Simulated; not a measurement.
System: NaI, space group P6_3/mmc (No. 194) (cell built by us, not taken from a database).

Starting cell:
```xyz
4
Lattice="5.3977 0.0000 0.0000 -2.6988 4.6745 0.0000 0.0000 0.0000 6.3933" Properties=species:S:1:pos:R:3 pbc="T T T"
Na    0.0000    3.1163   -0.3995
Na    2.6988    1.5582    2.7971
I     0.0000    3.1163    2.7970
I     2.6988    1.5582    5.9937
```

Method: perturbation theory at the zone centre of a relaxed insulator, optical modes (intensities summed over a level), dielectric tensors and Born charges, a negative frequency is imaginary, spin-unpolarised plane waves. Level: PBEsol.

```
            setting   value
periodic directions       3
         potentials     PAW
        wave cutoff  420 eV
             k mesh   6×6×4
```

Describe the result: the infrared spectrum of the zone-centre phonons.

The strongest infrared line is at 132.8 cm⁻¹, followed by 116.1 (71 % of it).

```json
{"frequency (cm⁻¹)": "37.2", "degeneracy": "2", "infrared ((debye/Å)²/amu)": "0"}
{"frequency (cm⁻¹)": "55.5", "degeneracy": "1", "infrared ((debye/Å)²/amu)": "0"}
{"frequency (cm⁻¹)": "116.1", "degeneracy": "1", "infrared ((debye/Å)²/amu)": "3.54"}
{"frequency (cm⁻¹)": "126.5", "degeneracy": "1", "infrared ((debye/Å)²/amu)": "0"}
{"frequency (cm⁻¹)": "132.8", "degeneracy": "2", "infrared ((debye/Å)²/amu)": "5"}
{"frequency (cm⁻¹)": "133.5", "degeneracy": "2", "infrared ((debye/Å)²/amu)": "0"}
```

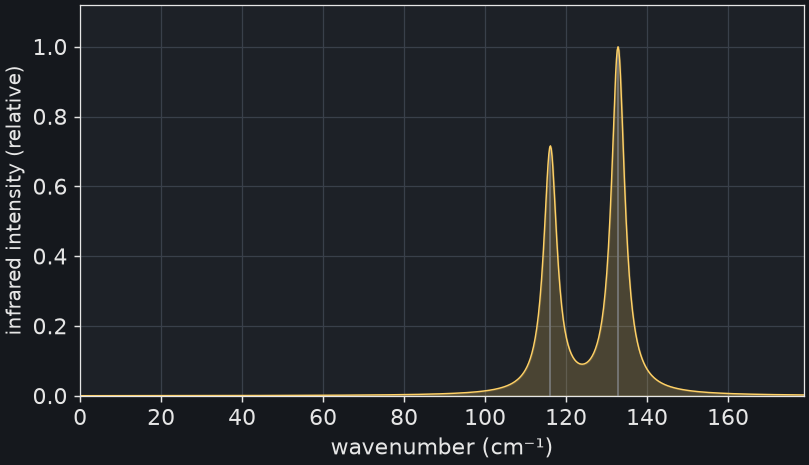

Lines are broadened by Lorentzians of 4 cm⁻¹ full width; the spectrum is scaled to its strongest line. These are zero-field (TO) frequencies; inactive modes don't show.

Keep in mind: structure snapped to symmetry.

Cost: the PBEsol phonon run behind this took 4 min of wall time on 2 threads of Arm Neoverse N1, with a peak memory of 1.3 GiB. The command was `dft run input.yaml --threads 2 --pin off --max-ram 2211MiB --backend cpu --events-out ev --progress --plain --runs-dir out`. The host was shared, and the program was a development build.
